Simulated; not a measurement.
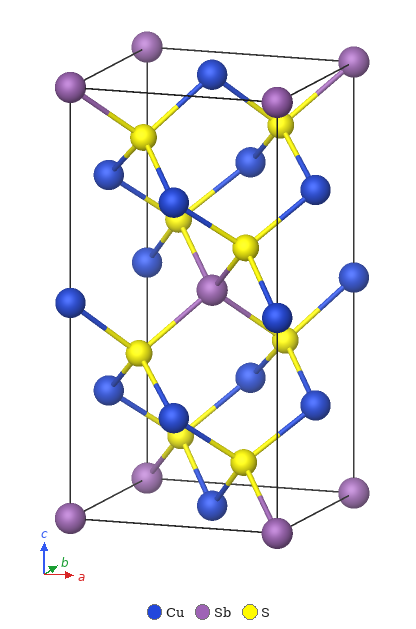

Shown here is a ball-and-stick view of the crystal, taken slightly off an axis. One conventional unit cell is outlined, and atoms on its boundary appear in each equivalent place. Cell: a = 5.40 Å, b = 5.40 Å, c = 10.76 Å, α = 90.00°, β = 90.00°, γ = 90.00°.

Provenance: a generated cell, made by putting these elements into a known structure type (the compound may or may not exist in this form); not relaxed. It was the input of a calculation with the program.

Q: Summary of the structure:

A: The formula is Cu3SbS4. Symmetry: I-42m (No. 121), body-centred tetragonal lattice. The cell has 16 atoms, namely 6 Cu, 2 Sb, 8 S. Cu is linked to four S in a tetrahedral arrangement at about 2.3 Å. The coordination shell of Sb holds four S in a tetrahedral arrangement at about 2.4 Å. About every S there are three Cu and one Sb in a tetrahedral arrangement (about 2.3 Å to Cu, 2.4 Å to Sb). The bonds build a three-dimensional framework.

Setup: DFT, PAW plane waves, PBE0; a 420 eV plane-wave basis, k-points about 0.65 Å⁻¹ apart, Fermi-Dirac smearing of 0.017 eV, no spin polarisation.

Q: Classify it as metallic or gapped, with the value.

A: A semiconductor at this level, with a gap of 1.31 eV on the k-mesh.

Q: Give the Bader charge of each element.

A: Cu +0.51 e; Sb +1.54 e; S -0.76 e.

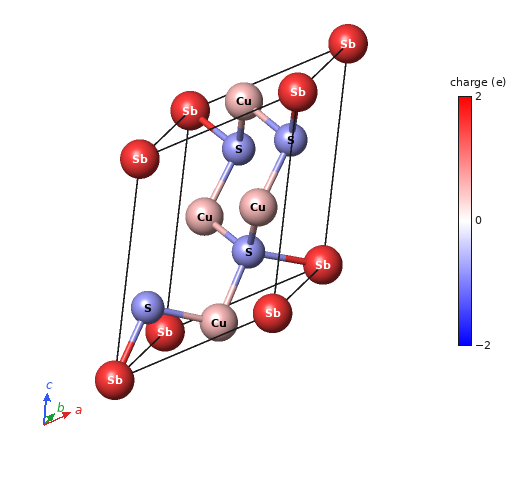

The atoms coloured by those charges. The run's cell of 8 atoms is drawn, so axes and origin can differ from the first picture.

Q: Is the structure in equilibrium?

A: No. The largest force is 0.64 eV/Å, on S. The pressure is -0.6 GPa, so the cell would contract.

Cost: the run behind this (8 atoms in its input) took 1.7 min of wall time on 2 threads (processor not recorded). The program was a development build.
